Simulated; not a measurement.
**What a change does: band-structure calculation on InGaAs$_{2}$**

System: InGaAs$_{2}$ (Pmm2, 4 atoms in the cell).
Method of run A: DFT, PBE, plane waves, PAW, no spin polarisation.

The structure was built on a prototype by a generator; it need not be a known phase. The geometry comes from this level: r2SCAN (a point of a series of strains). Text and figures count atoms from 1; the logs count them from 0 in places.

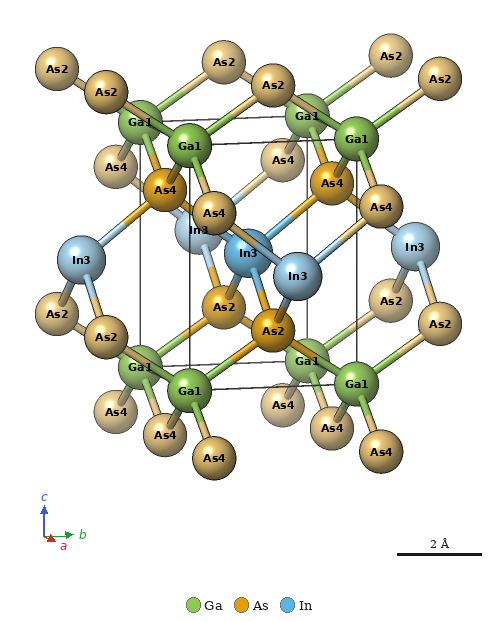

Figure 1. The structure (ball-and-stick view of the cell of the calculation, seen slightly off an axis; neighbours outside the cell are drawn fainter; atoms are numbered from 1 in the order of the input).

## Input file, run A
```yaml
crystal:
  lattice:
    - [4.2095924046, 0.0, 0.0]
    - [0.0, 4.1559802593, 0.0]
    - [0.0, 0.0, 5.9135166472]
  atoms:
    - { symbol: Ga, position: [0.0, 0.0, -0.0007113349] }
    - { symbol: As, position: [0.0, 0.5, 0.2310868894] }
    - { symbol: In, position: [0.5, 0.5, 0.498928872] }
    - { symbol: As, position: [0.5, 0.0, 0.7706955734] }
kpoints:
  mp_grid: { grid: [6, 6, 4] }
  band_path:
    path:
      - [0.0, 0.0, 0.0]
      - [0.0, 0.5, 0.0]
      - [0.5, 0.5, 0.0]
      - [0.0, 0.0, 0.5]
      - [0.0, 0.5, 0.5]
      - [0.5, 0.5, 0.5]
    npoints: 1
hamiltonian:
  xc: pbe
scf:
  occupations: { method: fermi_dirac, width: 0.02 }
  n_extra_bands: 5
output:
  forces: true
  stress: true
  eigenvalues: true
```

Hardware: 4 threads of an Arm (aarch64) CPU, shared host.

## Output, shortened to warnings, some set-up lines, iterations and results (run A)
```
Basis set: ecut = 420 eV, 1969 PW (Γ), exchange–correlation on 60×60×80 points (8 copies of the dense FFT grid, shifted against one another)
Symmetry: 4 space group operations
k-points: 48 of 144 (time reversal used)
Initial density: superposition of atomic densities (neutral atoms: chi_scale 0, normalization atom), corrected by the library's trained network
[...]
SCF iter   1: F=—  HF=-19094.222089 eV  |F-HF|=—  |Δ(HF+E_count)|=         —  Δρ=1.99e-3  dr2=8.65e-3  ethr=1.77e-3  ⟨swp⟩=6.6  Hψ=6301  notcnv=0
SCF iter   2: F=—  HF=-19094.218104 eV  |F-HF|=—  |Δ(HF+E_count)|=   3.99e-3  Δρ=1.05e-3  dr2=1.75e-3  ethr=1.54e-5  ⟨swp⟩=2.0  Hψ=3026  notcnv=0  defer=46
SCF iter   3: F=—  HF=-19094.217884 eV  |F-HF|=—  |Δ(HF+E_count)|=   2.20e-4  Δρ=4.39e-4  dr2=2.54e-4  ethr=3.13e-6  ⟨swp⟩=2.0  Hψ=2583  notcnv=0  defer=46
SCF iter   4: F=—  HF=-19094.217831 eV  |F-HF|=—  |Δ(HF+E_count)|=   5.24e-5  Δρ=1.95e-4  dr2=6.07e-5  ethr=4.53e-7  ⟨swp⟩=2.0  Hψ=2401  notcnv=0  defer=46
SCF iter   5: F=—  HF=-19094.217875 eV  |F-HF|=—  |Δ(HF+E_count)|=   4.40e-5  Δρ=8.49e-5  dr2=1.25e-5  ethr=1.08e-7  ⟨swp⟩=2.0  Hψ=1896  notcnv=0  defer=46
SCF iter   6: F=—  HF=-19094.217892 eV  |F-HF|=—  |Δ(HF+E_count)|=   1.65e-5  Δρ=2.62e-5  dr2=8.01e-7  ethr=2.23e-8  ⟨swp⟩=2.0  Hψ=2403  notcnv=0  defer=46
SCF iter   7: F=—  HF=-19094.217892 eV  |F-HF|=—  |Δ(HF+E_count)|=   7.27e-7  Δρ=1.26e-5  dr2=1.30e-7  ethr=1.43e-9  ⟨swp⟩=2.0  Hψ=2883  notcnv=0  defer=46
SCF iter   8: F=-19094.217893 eV  HF=-19094.217893 eV  |F-HF|=6.78e-9  |Δ(HF+E_count)|=   2.07e-7  Δρ=2.64e-6  dr2=7.16e-9  ethr=1.79e-10  ⟨swp⟩=7.8  Hψ=7070  notcnv=0
SCF 1 converged in 8 iterations: F = -19094.217893 eV  dr2 = 7.16e-9
NSCF: frozen V_eff on 6 k-points
SCF converged after 8 iterations
Free energy (F): -19094.217893 eV
Harris-Foulkes:  -19094.217893 eV  (|F-HF|=6.78e-9)
Internal energy: -19094.217614 eV  (E = F + TS)
E sigma→0 (E₀):  -19094.217753 eV
Entropy (-TS):   -0.000278 eV (-0.070 meV/atom)
Fermi energy:    7.654539 eV
--- Per-component energies (eV) ---
  E_band       = -643.004284
  E_kinetic    = 564.910102
  E_local      = -7315.833346  (includes V_loc(G=0)·N_el)
  E_nonlocal   = -549.063142
  E_hartree    = 3612.199294
  E_xc         = -442.315966
  E_vxc        = -315.173649  (∫ρ·V_xc dr)
  E_paw        = -9815.164258  (= ΣΔE_a)
  E_vpaw       = -252.238463  (= ΣTr[D̂ρ^β])
  E_aug_tail   = -0.000065  (compensation charges beyond the density's cutoff)
  E_ewald      = -5148.950233
  E_smearing   = -0.000278  (= −TS)
  E_closure    = -0.000000  (closes the sum)
  Σ components = -19094.217893   (vs F -19094.217893, Δ=0.00e0)
--- Forces (eV/Å), atoms counted from 1 ---
  atom   1  Ga     0.00000000     0.00000000    -0.02013852
  atom   2  As     0.00000000     0.00000000     0.01788202
  atom   3  In     0.00000000     0.00000000    -0.02202191
  atom   4  As     0.00000000     0.00000000     0.02427590
  max |Σ_I F_I| component: 2.51e-6 eV/Å
--- Stress (GPa, compression-positive) ---
        0.996792       0.000000       0.000000
        0.000000       2.052416       0.000000
        0.000000       0.000000       1.766265
  P = ⅓ Tr σ = 1.6052 GPa (16.052 kbar)
```

Run B used a changed input.

## The two runs side by side

```tsv
quantity	run A	run B
outcome	converged	converged
free energy per atom (eV)	−4773.5545	−4783.2052
gap on the mesh (eV)	0.08	0.18
pressure (GPa)	1.61	−0.82
largest force (eV/Å)	0.024	0.000
SCF iterations	8	7
irreducible k-points	48	48
plane waves at Γ	1969	2641
wall time (shared host)	5.1 s	12 s
```

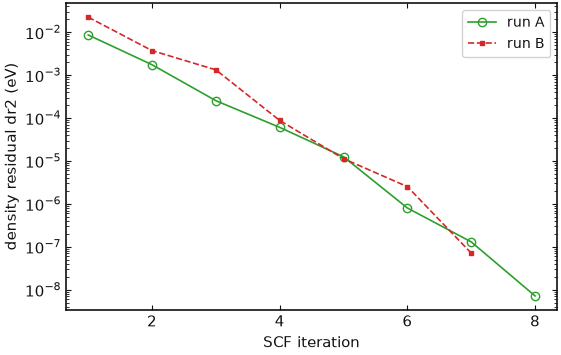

Figure 2. Convergence of the two runs: density residual dr2 against the SCF iteration. Run A takes 8 iterations in all, and run B takes 7.

What was changed in the input?

The change (lines with − go, lines with + come):
```diff
-  xc: pbe
+  xc: r2scan
```

The total energies belong to different methods, so their difference says nothing on which is more stable or more accurate. The gap on the mesh goes from 0.08 to 0.18 eV. The pressure goes from 1.61 to −0.82 GPa. The largest force goes from 0.024 to 0.000 eV/Å. The functional changes from PBE to r2SCAN. The SCF takes 7 iterations against 8. The default cutoff goes from 420 to 500 eV with the change. The plane waves at Γ go from 1969 to 2641.

## Output, shortened to warnings, some set-up lines, iterations and results (run B)
```
Basis set: ecut = 500 eV, 2641 PW (Γ), exchange–correlation on 128×128×180 points (64 copies of the dense FFT grid, shifted against one another)
Symmetry: 4 space group operations
k-points: 48 of 144 (time reversal used)
Initial density: superposition of atomic densities (neutral atoms: chi_scale 0, normalization atom), corrected by the library's trained network
[...]
SCF iter   1: F=—  HF=-19132.806733 eV  |F-HF|=—  |Δ(HF+E_count)|=         —  Δρ=7.06e-3  dr2=2.25e-2  dr2_τ=1.19e-2  ethr=1.77e-3  ⟨swp⟩=6.6  Hψ=6579  notcnv=0
SCF iter   2: F=—  HF=-19132.820597 eV  |F-HF|=—  |Δ(HF+E_count)|=   1.39e-2  Δρ=2.35e-3  dr2=3.73e-3  dr2_τ=1.09e-4  ethr=4.02e-5  ⟨swp⟩=3.0  Hψ=3680  notcnv=0  defer=47
SCF iter   3: F=—  HF=-19132.820662 eV  |F-HF|=—  |Δ(HF+E_count)|=   6.53e-5  Δρ=1.51e-3  dr2=1.33e-3  dr2_τ=1.87e-5  ethr=6.66e-6  ⟨swp⟩=2.0  Hψ=2590  notcnv=0  defer=47
SCF iter   4: F=—  HF=-19132.820854 eV  |F-HF|=—  |Δ(HF+E_count)|=   1.92e-4  Δρ=2.64e-4  dr2=8.79e-5  dr2_τ=1.62e-6  ethr=2.38e-6  ⟨swp⟩=2.3  Hψ=2369  notcnv=0  defer=47
SCF iter   5: F=—  HF=-19132.820876 eV  |F-HF|=—  |Δ(HF+E_count)|=   2.18e-5  Δρ=8.93e-5  dr2=1.13e-5  dr2_τ=1.65e-7  ethr=1.57e-7  ⟨swp⟩=2.0  Hψ=2881  notcnv=0  defer=47
SCF iter   6: F=—  HF=-19132.820879 eV  |F-HF|=—  |Δ(HF+E_count)|=   3.68e-6  Δρ=4.15e-5  dr2=2.52e-6  dr2_τ=3.10e-8  ethr=2.02e-8  ⟨swp⟩=2.0  Hψ=2881  notcnv=0  defer=47
SCF iter   7: F=-19132.820881 eV  HF=-19132.820881 eV  |F-HF|=5.37e-8  |Δ(HF+E_count)|=   1.23e-6  Δρ=7.76e-6  dr2=7.13e-8  dr2_τ=9.32e-10  ethr=1.79e-10  ⟨swp⟩=7.7  Hψ=7579  …
SCF 1 converged in 7 iterations: F = -19132.820881 eV  dr2 = 7.13e-8
NSCF: frozen V_eff on 6 k-points
SCF converged after 7 iterations
Free energy (F): -19132.820881 eV
Harris-Foulkes:  -19132.820881 eV  (|F-HF|=5.37e-8)
Internal energy: -19132.820849 eV  (E = F + TS)
E sigma→0 (E₀):  -19132.820865 eV
Entropy (-TS):   -0.000031 eV (-0.008 meV/atom)
Fermi energy:    7.549955 eV
--- Per-component energies (eV) ---
  E_band       = -680.973226
  E_kinetic    = 563.629630
  E_local      = -7323.004508  (includes V_loc(G=0)·N_el)
  E_nonlocal   = -544.738967
  E_hartree    = 3619.063391
  E_xc         = -410.715222
  E_vxc        = -333.530700  (∫ρ·V_xc dr)
  E_paw        = -9885.502556  (= ΣΔE_a)
  E_vpaw       = -300.699425  (= ΣTr[D̂ρ^β])
  E_aug_tail   = -0.000044  (compensation charges beyond the density's cutoff)
  E_vtau       = 19.249263  (kinetic-family band-sum trace: ∫τ·v_τ [+ j·A + Jᵃ·Aᵃ] dr)
  E_ewald      = -5148.950233
  E_core_change = -2.602340  (= ΣΔE_core)
  E_smearing   = -0.000031  (= −TS)
  E_closure    = -0.000000  (closes the sum)
  Σ components = -19132.820881   (vs F -19132.820881, Δ=0.00e0)
--- Forces (eV/Å), atoms counted from 1 ---
  atom   1  Ga     0.00000000     0.00000000     0.00021690
  atom   2  As     0.00000000     0.00000000    -0.00015228
  atom   3  In     0.00000000     0.00000000    -0.00010059
  atom   4  As     0.00000000     0.00000000     0.00004716
  max |Σ_I F_I| component: 1.12e-5 eV/Å
--- Stress (GPa, compression-positive) ---
       -1.502249       0.000000       0.000000
        0.000000      -0.336475       0.000000
        0.000000       0.000000      -0.621115
  P = ⅓ Tr σ = -0.8199 GPa (-8.199 kbar)
```
